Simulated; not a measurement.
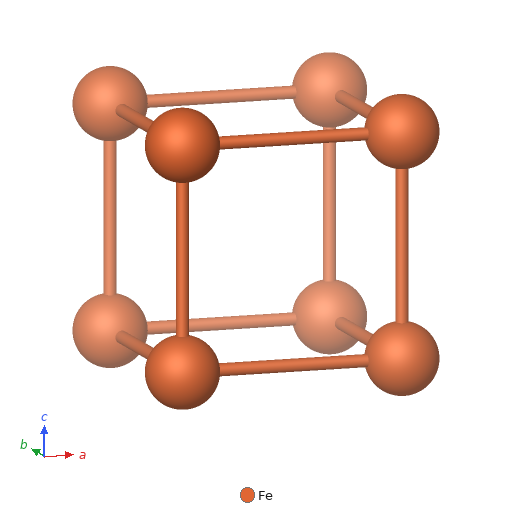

System: Fe, space group Pm-3m (No. 221). The picture shows the conventional cell.

Starting cell:
```
CELL_PARAMETERS angstrom
2.27980 0.00000 0.00000
0.00000 2.27980 0.00000
0.00000 0.00000 2.27980
ATOMIC_POSITIONS crystal
Fe 0.00000 0.00000 0.00000
```

Input of one of the runs behind the figure:
```
crystal:
  lattice:
    - [2.2489852202, 0.0, 0.0]
    - [0.0, 2.2489852202, 0.0]
    - [0.0, 0.0, 2.2489852202]
  atoms:
    - { symbol: Fe, position: [0.0, 0.0, 0.0], spin: 1.992 }
hamiltonian:
  xc: lda
  pseudopotentials:
    kind: paw
    paw:
      Fe: "pseudopotentials/Fe.paw"
basis:
  ecutwfc: 420
  fft_grid_basis: typed
kpoints:
  mp_grid: { grid: [15, 15, 15], shift: [0, 0, 0] }
magnetization:
  spin_polarized: true
scf:
  occupations: { method: fermi_dirac, width: 0.05 }
  lower_state_search: "off"
output:
  stress: true
```

Method: plane-wave DFT, scalar-relativistic PAW made under PBE with cores redone for the functional, no dispersion; the given relaxed cell is scaled uniformly, energy at zero smearing counts from the unscaled cell, pressure at the given Fermi-Dirac smearing is positive in compression. Level: LDA, spin-polarised. The state reached is ferromagnetic.

wave cutoff 420 eV; smearing width 0.05 eV; k mesh 15×15×15.

V(given) is 11.85 Å³/atom.

What does the calculation give for the energy change per atom and pressure against V/V(given)? The V/V(given) takes the values 0.88, 0.92, 0.96, 1.00, 1.04, 1.08, 1.12.

The energy change per atom is 66.78 meV at V/V(given) 0.88 and 59.20 meV at 1.12; the lowest computed point is at V/V(given) 1.00 (0.00 meV). The pressure falls from 17.45 GPa at V/V(given) 0.88 to −14.02 GPa at 1.12, and changes sign near 1.00.

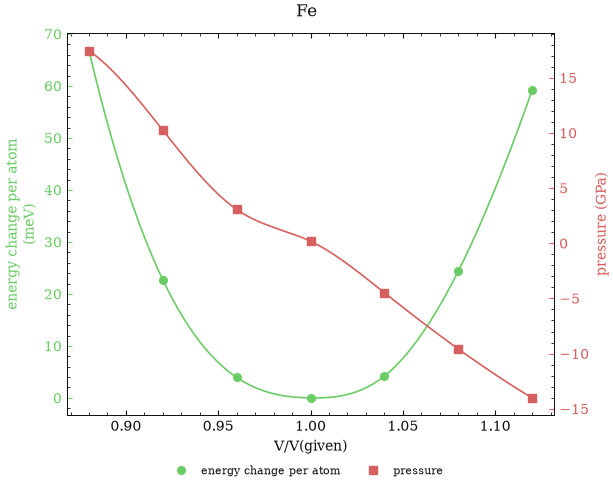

Keep in mind: search for a lower magnetic state is off.

Timing: 7 timed runs behind this took 1.7 to 3.5 s of wall time each (median 1.8 s), on 2 threads of Arm Neoverse V2. The hosts were shared, and the program was a development build.
